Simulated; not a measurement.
**Band-structure calculation of PtS2**

- system: PtS2 (P-3m1, 3 atoms in the cell)
- method: DFT, r2SCAN+rVV10, plane waves, PAW, no spin polarisation

The structure was built on a prototype by a generator. The geometry comes from this level: r2scan-rvv10. Figures and captions count atoms from 1; the log counts them from 0 in places.

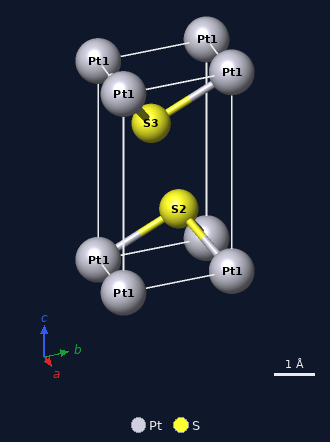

The input geometry (ball-and-stick view of the cell of the calculation, seen slightly off an axis; atoms are numbered from 1 in the order of the input). An atom can appear more than once, as a periodic image.

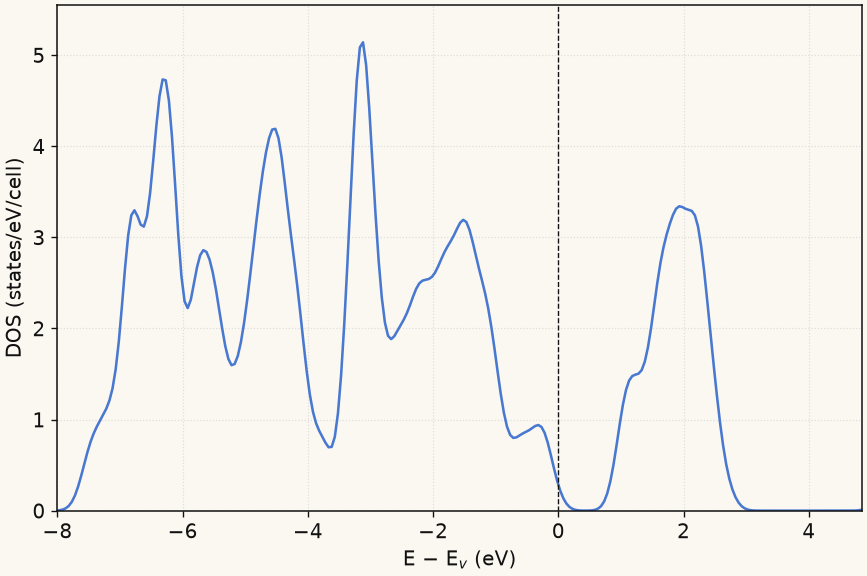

Density of states (the curve is built from the levels of the k mesh with Gaussians 0.3 eV wide, which also blur the band edges), with energies from the valence-band top. There is a gap of 0.86 eV on the k-point mesh. Small ripples come from the finite k-point mesh.

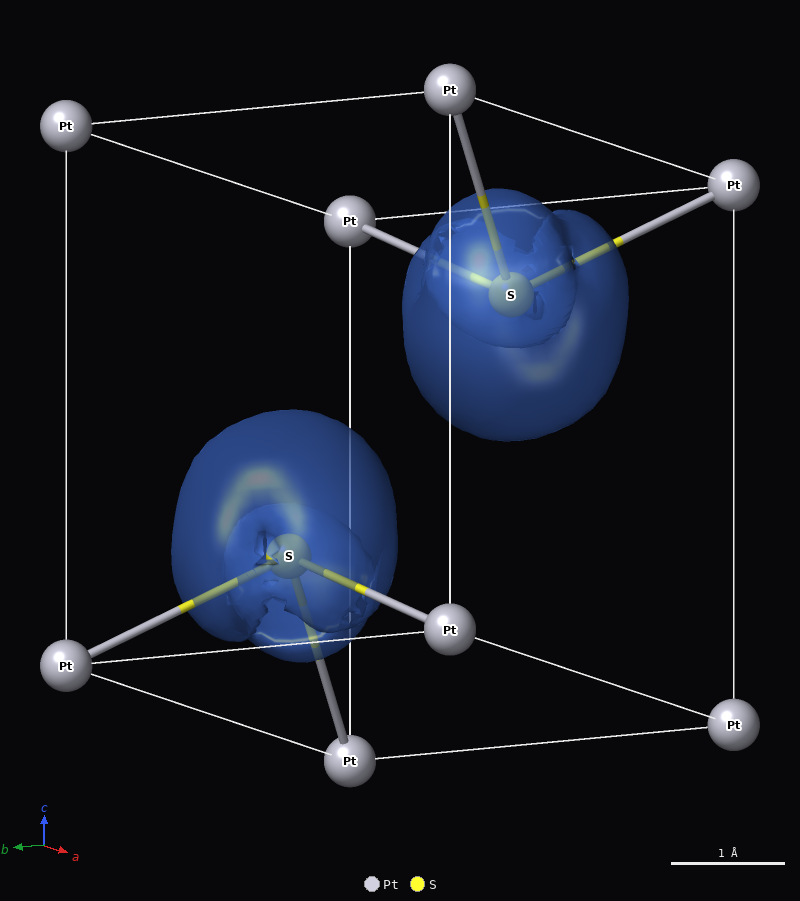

Isosurface of the ELF at 0.75 (blue), seen at an oblique angle. Only the valence region is drawn (cores and ρ < 0.01 e/Å³ removed). Sticks mark near contacts. The outline is the cell set on symmetry axes. Profiles from the grid: Pt–S (2.39 Å): the ELF is about 0.50 at the midpoint. The plotted fields are those of the smooth pseudo-waves, so they aren't physical inside the PAW spheres.

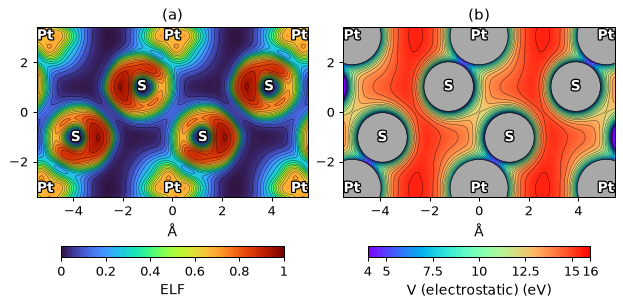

(a) electron localisation function; (b) electrostatic potential energy of an electron on the (110) plane of the conventional cell. Grey discs, where drawn, cover atomic cores. Pt–S (2.39 Å): the ELF is about 0.50 at the midpoint. The strong features right at Pt lie inside the PAW spheres (semicore, d or f shells) and say nothing about bonding. Outside the cores the potential energy rises away from the atoms and is highest about 2.3 Å from the nearest atoms; outside the discs it spans about 11 eV, and its zero is arbitrary.

These pictures come from the run below.

The input
```yaml
crystal:
  lattice:
    - [3.5527914243, 0.0, 0.0]
    - [-1.7763957122, 3.0768076278, 0.0]
    - [0.0, 0.0, 5.1236951663]
  atoms:
    - { symbol: Pt, position: [0.0, 0.0, 0.0] }
    - { symbol: S, position: [0.3333333333, 0.6666666667, 0.239202072] }
    - { symbol: S, position: [0.6666666667, 0.3333333333, 0.760797928] }
kpoints:
  mp_grid: { grid: [12, 12, 6] }
  band_path:
    path:
      - [0.0, 0.0, 0.0]
      - [0.5, 0.0, 0.0]
      - [0.3333333333, 0.3333333333, 0.0]
      - [0.0, 0.0, 0.5]
      - [0.5, 0.0, 0.5]
      - [0.3333333333, 0.3333333333, 0.5]
    npoints: 1
hamiltonian:
  xc: r2scan
  dispersion: rvv10
scf:
  occupations: { method: fermi_dirac, width: 0.03 }
  n_extra_bands: 4
output:
  forces: true
  stress: true
  eigenvalues: true
  write_density: true
  write_potential: true
  elf: true
  volumetric_format: npy
```

Run as:
```bash
dft run input.yaml --threads 2 --pin off --max-ram 2211MiB --backend cpu --events-out ev --progress --plain --runs-dir out
```

Output
```
scf.n_extra_bands = 4 over 15 filled bands (N_el = 30.0): the run solves 19 bands
Engine: dft, aarch64-unknown-linux-gnu
Pseudopotentials: kind: paw
Pseudopotential: Pt, paw, valence charge 18, recommended cutoff 500 eV (meta_gga), Pt.paw
Pseudopotential: S, paw, valence charge 6, recommended cutoff 500 eV (meta_gga), S.paw
Functional definition: r2SCAN+rVV10
  parameter k0 = 0.174
  parameter k1 = 0.065
  parameter a1 = 4.9479
  exchange = r2scan_x(k0 = k0, k1 = k1, a1 = a1)
  correlation = r2scan_c + rvv10(11.95, 0.0093)
Crystal: 3 atoms, lattice volume = 56.008 Å³
Basis set: ecut = 500 eV, 1459 PW (Γ), exchange–correlation on 120×120×180 points (64 copies of the dense FFT grid, shifted against one another)
Bands: 19, of which v1, the nominal top of the filled ones, is band 15 counted from 1 (14 counted from 0)
Symmetry: 12 space group operations
Space group: P-3m1 (ITA 164), of the structure as read, at distance tolerance 3.8e-5 Å
k-points: 100 of 864
Non-local potential: Pt, projectors of the file, l = 0: 3, l = 1: 2, l = 2: 2, l = 3: 1
Non-local potential: S, projectors of the file, l = 0: 2, l = 1: 2, l = 2: 2
PAW form: soft (Blöchl's): semilocal exchange-correlation on the pseudo side does not see the compensation charge
rVV10 density: all electrons in the spheres
PAW frozen core: Pt, regenerated for the run's functional (the file was generated under x = pbe(κ = 0.804, μ = 0.2195149727645171), c = pbe(β = 0.06672455060314922))
PAW frozen core: S, regenerated for the run's functional (the file was generated under x = pbe(κ = 0.804, μ = 0.2195149727645171), c = pbe(β = 0.06672455060314922))
PAW one-centre angular grid: Pt, 590 points (default); XC on 160 Gauss nodes
PAW one-centre angular grid: S, 302 points (default); XC on 160 Gauss nodes
Initial density: superposition of atomic densities (neutral atoms: chi_scale 0, normalization atom), corrected by the library's trained network
Initial wavefunctions: pseudopotential atomic-orbital guess
Functional: x = r2scan, c = r2scan + rvv10(b = 11.95, C = 0.0093); τ floored in thin density (d = 2e-4 eV/Å³)
SCF iter   1: F=—  HF=-14345.620571 eV  |F-HF|=—  |Δ(HF+E_count)|=         —  Δρ=8.30e-3  dr2=3.31e-2  dr2_τ=8.38e-2  ethr=1.77e-3  ⟨swp⟩=6.0  Hψ=10122  notcnv=0
preconditioner: auto → Resta (q_TF=auto, 2.459 Å⁻¹)  ε∞=6.3  [insulator: Δε(μ)=0.775 eV  Ē_g=10.143 eV  σ=0.030 eV  W_gap=1.00  n_scr=22 (ndim 8)  ℏωp=23.3 eV  f_vac=0.018  D(μ)=0.00/eV (n_scr^D=0)  ε∞_Penn≈6.3]
SCF iter   2: F=—  HF=-14345.654582 eV  |F-HF|=—  |Δ(HF+E_count)|=   3.40e-2  Δρ=4.92e-3  dr2=5.17e-3  dr2_τ=1.93e-3  ethr=1.10e-4  ⟨swp⟩=2.1  Hψ=4018  notcnv=0
SCF iter   3: F=—  HF=-14345.655092 eV  |F-HF|=—  |Δ(HF+E_count)|=   5.10e-4  Δρ=2.62e-3  dr2=1.30e-3  dr2_τ=1.07e-4  ethr=1.72e-5  ⟨swp⟩=1.2  Hψ=2082  notcnv=0
SCF iter   4: F=—  HF=-14345.655376 eV  |F-HF|=—  |Δ(HF+E_count)|=   2.84e-4  Δρ=2.87e-4  dr2=3.82e-5  dr2_τ=2.16e-6  ethr=4.33e-6  ⟨swp⟩=2.0  Hψ=3004  notcnv=0
SCF iter   5: F=—  HF=-14345.655385 eV  |F-HF|=—  |Δ(HF+E_count)|=   8.64e-6  Δρ=5.25e-5  dr2=2.34e-6  dr2_τ=1.22e-7  ethr=1.27e-7  ⟨swp⟩=2.3  Hψ=2847  notcnv=0
SCF iter   6: F=-14345.655385 eV  HF=-14345.655385 eV  |F-HF|=1.35e-8  |Δ(HF+E_count)|=   6.34e-7  Δρ=1.06e-5  dr2=8.64e-8  dr2_τ=3.51e-9  ethr=3.33e-10  ⟨swp⟩=7.7  Hψ=13992  notcnv=0
SCF 1 converged in 6 iterations: F = -14345.655385 eV  dr2 = 8.64e-8
  greatest PAW one-centre occupation: 1.000 electrons in one spin orbital (limit 2), on the Pt atom at site 0 (counted from 0), in its partial waves of l = 0
NSCF: frozen V_eff on 6 k-points
SCF converged after 6 iterations
Free energy (F): -14345.655385 eV
Harris-Foulkes:  -14345.655385 eV  (|F-HF|=1.35e-8)
Internal energy: -14345.655385 eV  (E = F + TS)
E sigma→0 (E₀):  -14345.655385 eV
Entropy (-TS):   -0.000000 eV (-0.000 meV/atom)
Fermi energy:    10.784345 eV
--- Per-component energies (eV) ---
  E_band       = -351.700705
  E_kinetic    = 849.136053
  E_local      = -3113.121014  (includes V_loc(G=0)·N_el)
  E_nonlocal   = 256.541183
  E_hartree    = 1228.971779
  E_xc         = -429.262148
  E_vxc        = -525.958096  (∫ρ·V_xc dr)
  E_paw        = -10697.807747  (= ΣΔE_a)
  E_vpaw       = -306.672023  (= ΣTr[D̂ρ^β])
  E_aug_tail   = 0.000123  (compensation charges beyond the density's cutoff)
  E_vtau       = 30.423641  (kinetic-family band-sum trace: ∫τ·v_τ [+ j·A + Jᵃ·Aᵃ] dr)
  E_ewald      = -2439.662585
  E_core_change = -0.451028  (= ΣΔE_core)
  E_smearing   = -0.000000  (= −TS)
  E_closure    = 0.000000  (closes the sum)
  Σ components = -14345.655385   (vs F -14345.655385, Δ=0.00e0)
--- Forces (eV/Å), atoms counted from 1 ---
  atom   1  Pt     0.00000000     0.00000000     0.00000000
  atom   2  S     -0.00000000     0.00000000     0.00019684
  atom   3  S      0.00000000    -0.00000000    -0.00019684
  max |Σ_I F_I| component: 2.31e-18 eV/Å
--- Stress (GPa, compression-positive) ---
       -0.015275       0.000000      -0.000000
        0.000000      -0.015275       0.000000
       -0.000000       0.000000       0.007183
  P = ⅓ Tr σ = -0.0078 GPa (-0.078 kbar)
--- Band table (eV; the first three rows and the last of 100) ---
  k-point 0: bands = ["-91.1673", "-44.7753", "-44.7753", "-44.6792", "-5.4401", "-2.5086", "3.2897", "3.6357", "3.6357", "6.4220", "6.4220", "8.2589", "9.2629", "9.2629", "10.3434", "12.6424", "12.6424", "15.5013", "16.3321"]
  k-point 1: bands = ["-91.1673", "-44.7753", "-44.7753", "-44.6792", "-5.3641", "-2.7007", "3.5905", "3.6422", "3.6422", "6.4163", "6.4163", "8.1912", "9.2006", "9.2006", "10.0142", "12.7730", "12.7730", "15.6340", "16.7760"]
  k-point 2: bands = ["-91.1673", "-44.7753", "-44.7753", "-44.6792", "-5.1831", "-3.0907", "3.6552", "3.6552", "4.2530", "6.4053", "6.4053", "7.9312", "9.0832", "9.0832", "9.4597", "13.0402", "13.0402", "16.0397", "17.5731"]
  k-point 99: bands = ["-91.1667", "-44.7918", "-44.7918", "-44.6757", "-3.2391", "-3.2391", "3.9211", "3.9211", "4.0387", "5.9714", "5.9714", "6.5824", "6.8332", "8.3623", "8.3623", "12.6178", "12.6178", "17.7911", "18.7062"]
```

File bands.tsv
```
# k_distance	band_0	band_1	band_2	band_3	band_4	band_5	band_6	band_7	band_8	band_9	band_10	band_11	band_12	band_13	band_14	band_15	band_16	band_17	band_18
# fermi_ev = 10.784345
# lock_threshold_ev = 1e-6
# [0, 0, 0] at k_distance = 0.000000
# [0.5, 0, 0] at k_distance = 1.021056
# [0.3333333333, 0.3333333333, 0] at k_distance = 1.610563
# [0, 0, 0.5] at k_distance = 2.939482
# [0.5, 0, 0.5] at k_distance = 3.960538
# [0.3333333333, 0.3333333333, 0.5] at k_distance = 4.550045
# levels_relative_to = fermi_ev
# free_energy_ev = -14345.655385
# largest_residual_norms_ev = 1.145e-3 1.056e-3 1.189e-3 1.193e-3 7.664e-4 1.230e-3 1.162e-3 1.719e-3 2.096e-3 1.241e-3 1.562e-3 1.325e-3 1.540e-3 1.062e-3 1.499e-3 8.330e-4 9.071e-4 1.997e-3 1.804e-3
0.000000	-101.951610	-55.559627	-55.559627	-55.463557	-16.224412	-13.292948	-7.494611	-7.148657	-7.148657	-4.362329	-4.362329	-2.525471	-1.521459	-1.521459	-0.440940	1.858078	1.858078	4.716936	5.547719
1.021056	-101.951131	-55.583106	-55.565557	-55.460404	-14.288891	-14.052930	-7.894632	-6.457644	-5.731481	-4.742003	-3.686746	-3.677385	-3.656001	-3.542834	-2.911201	1.279203	2.324625	5.323167	6.450593
1.610563	-101.951072	-55.576185	-55.576185	-55.460011	-14.036109	-14.036109	-7.157130	-6.670469	-6.670469	-5.030769	-5.030769	-4.022585	-3.236640	-1.893921	-1.893921	0.538057	0.538057	5.057734	8.225757
2.939482	-101.951607	-55.559604	-55.559604	-55.463575	-15.854160	-14.083573	-7.122623	-7.122623	-6.135815	-4.384344	-4.384344	-3.100395	-1.756773	-1.756773	-1.535143	2.394228	2.394228	5.539830	7.152343
3.960538	-101.951131	-55.583117	-55.565551	-55.460437	-14.415587	-13.836857	-8.127894	-6.578269	-5.854211	-5.399356	-3.685236	-3.675554	-3.255676	-3.249342	-1.887036	1.476792	1.983753	5.007359	5.372955
4.550045	-101.951072	-55.576186	-55.576186	-55.460034	-14.023401	-14.023401	-6.863250	-6.863250	-6.745676	-4.812973	-4.812973	-4.201988	-3.951106	-2.422074	-2.422074	1.833414	1.833414	7.006803	7.921861
```

File rho_z.tsv
```
# z_ang	rho[e/angstrom^3]
# format = dft-planar-average/11
# lattice	3.552791424	0.000000000	0.000000000
# lattice	-1.776395712	3.076807628	0.000000000
# lattice	0.000000000	0.000000000	5.123695166
# sites	3
# site	78	0.000000000	0.000000000	0.000000000
# site	16	-0.000000000	2.051205085	1.225598500
# site	16	1.776395712	1.025602543	3.898096666
0.000000	1.533912e0
0.113860	1.487297e0
0.227720	1.362650e0
0.341580	1.193333e0
0.455440	1.010663e0
0.569299	8.384234e-1
0.683159	6.945860e-1
0.797019	5.878071e-1
0.910879	5.137898e-1
1.024739	4.594222e-1
1.138599	4.160671e-1
1.252459	3.836416e-1
1.366319	3.614554e-1
1.480179	3.441723e-1
1.594038	3.238102e-1
1.707898	2.939914e-1
1.821758	2.540636e-1
1.935618	2.087518e-1
2.049478	1.649391e-1
2.163338	1.280702e-1
2.277198	1.006483e-1
2.391058	8.293056e-2
2.504918	7.428985e-2
2.618778	7.428985e-2
2.732637	8.293056e-2
2.846497	1.006483e-1
2.960357	1.280702e-1
3.074217	1.649391e-1
3.188077	2.087518e-1
3.301937	2.540636e-1
3.415797	2.939914e-1
3.529657	3.238102e-1
3.643517	3.441723e-1
3.757376	3.614554e-1
3.871236	3.836416e-1
3.985096	4.160671e-1
4.098956	4.594222e-1
4.212816	5.137898e-1
4.326676	5.878071e-1
4.440536	6.945860e-1
4.554396	8.384234e-1
4.668256	1.010663e0
4.782115	1.193333e0
4.895975	1.362650e0
5.009835	1.487297e0
```

File v_z.tsv
```
# z_ang	v_es[eV]	v_tot[eV]
# format = dft-planar-average/11
# xc	r2scan
# density_cutoff_ev	2500
# datasets	Pt=:simpson_from_first_knot:soft:shift=0	S=:simpson_from_first_knot:soft:shift=0
# lattice	3.552791424	0.000000000	0.000000000
# lattice	-1.776395712	3.076807628	0.000000000
# lattice	0.000000000	0.000000000	5.123695166
# sites	3
# site	78	0.000000000	0.000000000	0.000000000
# site	16	-0.000000000	2.051205085	1.225598500
# site	16	1.776395712	1.025602543	3.898096666
0.000000	-4.082520e0	-1.927191e1
0.113860	-3.851180e0	-1.900467e1
0.227720	-3.178445e0	-1.825356e1
0.341580	-2.179635e0	-1.708085e1
0.455440	-1.080009e0	-1.571034e1
0.569299	-4.290312e-2	-1.434249e1
0.683159	9.207199e-1	-1.301034e1
0.797019	1.833611e0	-1.175116e1
0.910879	2.629164e0	-1.061365e1
1.024739	3.224985e0	-9.732363e0
1.138599	3.697169e0	-8.952752e0
1.252459	4.173336e0	-8.089191e0
1.366319	4.728572e0	-7.068685e0
1.480179	5.456259e0	-5.753546e0
1.594038	6.481806e0	-4.175346e0
1.707898	7.891392e0	-2.208463e0
1.821758	9.600916e0	1.218676e-1
1.935618	1.132316e1	2.448161e0
2.049478	1.274338e1	4.479147e0
2.163338	1.372228e1	6.051055e0
2.277198	1.433860e1	7.212579e0
2.391058	1.471092e1	8.007256e0
2.504918	1.488681e1	8.408407e0
2.618778	1.488681e1	8.408407e0
2.732637	1.471092e1	8.007256e0
2.846497	1.433860e1	7.212579e0
2.960357	1.372228e1	6.051055e0
3.074217	1.274338e1	4.479147e0
3.188077	1.132316e1	2.448161e0
3.301937	9.600916e0	1.218676e-1
3.415797	7.891392e0	-2.208463e0
3.529657	6.481806e0	-4.175346e0
3.643517	5.456259e0	-5.753546e0
3.757376	4.728572e0	-7.068685e0
3.871236	4.173336e0	-8.089191e0
3.985096	3.697169e0	-8.952752e0
4.098956	3.224985e0	-9.732363e0
4.212816	2.629164e0	-1.061365e1
4.326676	1.833611e0	-1.175116e1
4.440536	9.207199e-1	-1.301034e1
4.554396	-4.290312e-2	-1.434249e1
4.668256	-1.080009e0	-1.571034e1
4.782115	-2.179635e0	-1.708085e1
4.895975	-3.178445e0	-1.825356e1
5.009835	-3.851180e0	-1.900467e1
```

Summary

```json
{"quantity": "outcome", "value": "converged"}
{"quantity": "space group (tolerance 0.01 Å)", "value": "P-3m1 (164)"}
{"quantity": "electrons treated", "value": "30"}
{"quantity": "free energy", "value": "−14345.6554 eV"}
{"quantity": "Fermi energy", "value": "10.784 eV"}
{"quantity": "band gap", "value": "0.86 eV"}
{"quantity": "pressure", "value": "−0.01 GPa"}
{"quantity": "largest force (length of the vector)", "value": "under 0.001 eV/Å"}
{"quantity": "hardware", "value": "2 threads of Arm Neoverse V1, 24 GiB of memory available, shared host"}
{"quantity": "wall time", "value": "12 s (CPU time 23 s)"}
{"quantity": "peak memory", "value": "0.58 GiB"}
```

Notes

Spin–orbit coupling is left out, which matters for Pt.
